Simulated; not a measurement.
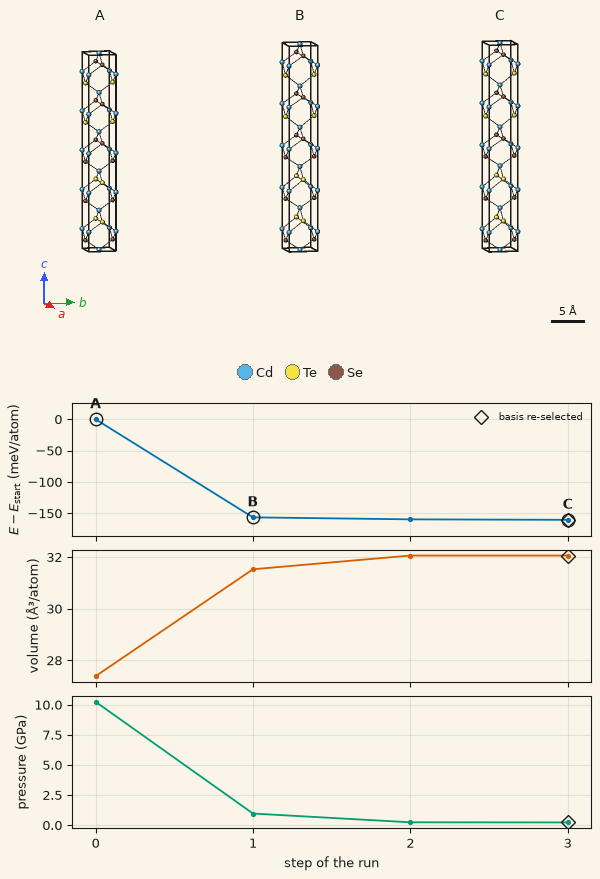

Frames of a relaxation of a crystal of Cd5Te2Se3 (a generated structure, set up in I-4m2) (coarse preliminary run), marked on the history of the run. The picture is a ball-and-stick view of the conventional cell (2 times the calculation's cell), seen slightly off an axis. Lengths and directions refer to the drawn axes.

All numbers below come from DFT PBE, scalar-relativistic, plane waves, PAW.

The input:
```yaml
crystal:
  lattice:
    - [-2.13147888, 2.13147888, 15.0718317]
    - [2.13147888, -2.13147888, 15.0718317]
    - [2.13147888, 2.13147888, -15.0718317]
  atoms:
    - { symbol: Cd, position: [0.7, 0.7, 0.0] }
    - { symbol: Cd, position: [0.3, 0.3, 0.0] }
    - { symbol: Cd, position: [0.9, 0.9, 0.0] }
    - { symbol: Cd, position: [0.5, 0.5, 0.0] }
    - { symbol: Cd, position: [0.1, 0.1, 0.0] }
    - { symbol: Te, position: [0.85, 0.35, 0.5] }
    - { symbol: Te, position: [0.65, 0.15, 0.5] }
    - { symbol: Se, position: [0.25, 0.75, 0.5] }
    - { symbol: Se, position: [0.45, 0.95, 0.5] }
    - { symbol: Se, position: [0.05, 0.55, 0.5] }
basis:
  ecutwfc: 420
kpoints:
  mp_grid: { grid: [6, 6, 6] }
hamiltonian:
  xc: pbe
scf:
  occupations: { method: gaussian, width: 0.1 }
  lower_state_search: "off"
output:
  forces: true
  stress: true
  eigenvalues: true
relax:
  adjacent_minimum: "off"
  f_tol: 0.04
  max_steps: 70
  cell: { stress_tol: 0.4 }
```

Launched with:
```bash
dft run input.yaml --threads 4 --pin off --max-ram 8192MiB --backend cpu --events-out ev --progress --plain --runs-dir out
```

> Describe the path.

After 2 accepted moves (3 points after the start) the energy has fallen by 160 meV per atom. The largest force component goes from 1.2 to 0.012 eV/Å. The pressure goes from 10.25 to 0.23 GPa. The SCF was repeated once at an unchanged geometry on a basis and grid sized afresh for the cell, which shifted the energy by 0.7 meV per atom at most. The largest moves relative to the cell, 0.19 Å, are those of Cd3 and Cd5. Cd3 goes along +c. By element the largest moves are Cd 0.19 Å, Se 0.10 Å, Te 0.05 Å. The volume changes by +17.1 %, with a = b 4.263 → 4.496 Å (+5.5 %), c 30.144 → 31.721 Å (+5.2 %). Some distances before and after: Cd1–Te7 2.611 → 2.831 Å, Cd1–Se8 2.611 → 2.704 Å. Among the angles between lasting bonds that change: Te7–Cd1–Te7 109.5° → 105.1°, Cd1–Te7–Cd1 109.5° → 105.1°, Se9–Cd4–Se9 109.5° → 112.9°. The space group stays I-4m2 (No. 119). Cost: 2.6 min on 4 threads of Arm Neoverse V1, on a shared host, peak memory 1.4 GiB. Energy changes below include the shifts from bases selected anew. From step 0 to 1: Cd atoms move most (0.15 Å), volume +15.1 %, energy −156 meV per atom. From step 1 to 3: Cd atoms move most (0.05 Å), volume +1.7 %, energy −3.9 meV per atom.

| step | E − E(0), meV/atom | largest force component, eV/Å | pressure, GPa | volume, Å³/atom | note |
| --- | --- | --- | --- | --- | --- |
| 0 | 0.00 | 1.2137 | 10.25 | 27.390 |  |
| 1 | -156.33 | 0.1633 | 0.97 | 31.531 |  |
| 2 | -159.51 | 0.0118 | 0.24 | 32.062 |  |
| 3 | -160.26 | 0.0117 | 0.23 | 32.062 | same geometry, new basis |
